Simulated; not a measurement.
System: Zr2Se.

Input

```
crystal:
  lattice:
    - [3.6733751112, 0.0, 0.0]
    - [0.0, 3.6733751112, 0.0]
    - [0.0, 0.0, 5.8378296357]
  atoms:
    - { symbol: Zr, position: [0.5, 0.5, 0.5] }
    - { symbol: Zr, position: [0.5, 0.5, 0.0] }
    - { symbol: Se, position: [0.0, 0.0, 0.5] }
basis:
  ecutwfc: 420
kpoints:
  mp_grid: { grid: [12, 12, 8] }
hamiltonian:
  xc: pbe
scf:
  occupations: { method: gaussian, width: 0.1 }
output:
  forces: true
  stress: true
  eigenvalues: true
  write_density: true
  write_potential: true
  elf: true
  volumetric_format: npy
relax:
  adjacent_minimum: "off"
  f_tol: 0.01
  max_steps: 80
  cell: { stress_tol: 0.05 }
```

Launched as:

```sh
dft run input.yaml --threads 1 --pin off --max-ram 2048MiB --backend cpu --events-out ev --progress --plain --runs-dir out
```

Below, planes, directions and counts refer to the conventional cell (a = 3.68 Å, b = 3.68 Å, c = 5.85 Å, α = 90.00°, β = 90.00°, γ = 90.00°).

The fields are those of the relaxed geometry.

Space group P4/mmm; a structure generated by program, which may or may not match a known phase.

Level of theory: DFT PBE, scalar-relativistic, plane waves, PAW.

### What will maps of the valence pseudo-density and electron localisation function show?

Zr–Se (2.60 Å): the density is about 0.4 e/Å³ at the midpoint; the ELF is about 0.30 at the midpoint.

### Does the calculation make it a metal, or give it a gap?

It has no gap at the Fermi level at this level of theory.

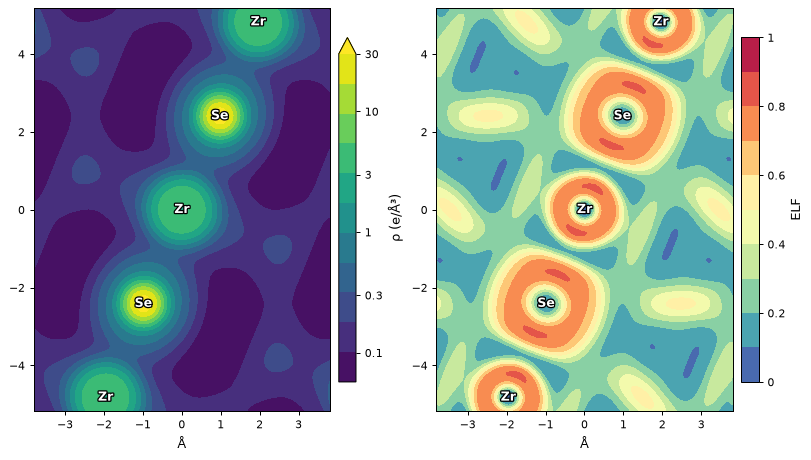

Computed valence pseudo-density and electron localisation function on the (111) plane of the conventional cell, in this order. 

The density is the valence pseudo-density of a PAW calculation; it isn't the true density close to the nuclei.

Cost: the PBE cell relaxation behind this (3 atoms in its input) needed 29 s of wall time on one thread of Intel Xeon 6975P-C (Granite Rapids), with a peak memory of 0.55 GiB. The host was shared with other jobs. The program was a development build.
